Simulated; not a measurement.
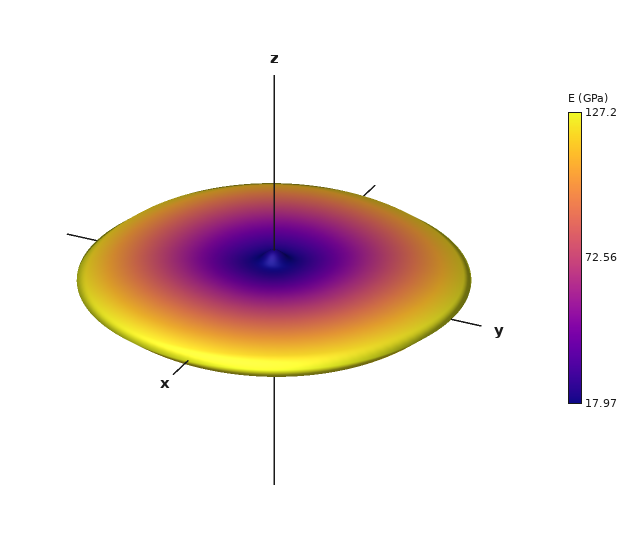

Young's modulus as a surface whose radius and colour give its value in each direction for ZrS₂, space group P-3m1 (No. 164) (cell built by us, not taken from a database).

Over all directions E runs from 18.0 to 127.2 GPa, a ratio of 7.1, a strong anisotropy. E is 126.8 GPa along x, 126.8 GPa along y and 21.5 GPa along z, and 23.3 GPa along the body diagonal x + y + z. The Hill averages are K = 28.1 GPa and G = 21.3 GPa, Poisson's ratio 0.20; K/G = 1.32.

Calculation: plane-wave density functional theory, PAW datasets, Gaussian smearing 0.05 eV: elastic constants from the stress of strained cells with relaxed atoms, Voigt order in the Cartesian frame of the cell vectors, engineering shear strains. Level: PBEsol, no spin polarisation.

- PAW set: soft_2
- wave cutoff: 420 eV
- k mesh: 10×10×6
- symmetry use: detected

The given structure:
```
CELL_PARAMETERS angstrom
3.62727 0.00000 0.00000
-1.81364 3.14131 0.00000
0.00000 0.00000 5.87634
ATOMIC_POSITIONS crystal
Zr 0.00000 0.00000 0.00000
S 0.33333 0.66667 0.24741
S 0.66667 0.33333 0.75259
```

Caveats: no dispersion term, layers or molecules are underbound.

Timing: the PBEsol elastic-constant run behind this (3 atoms in its input) needed 94 s on 4 threads (processor not recorded). The program was a development build.
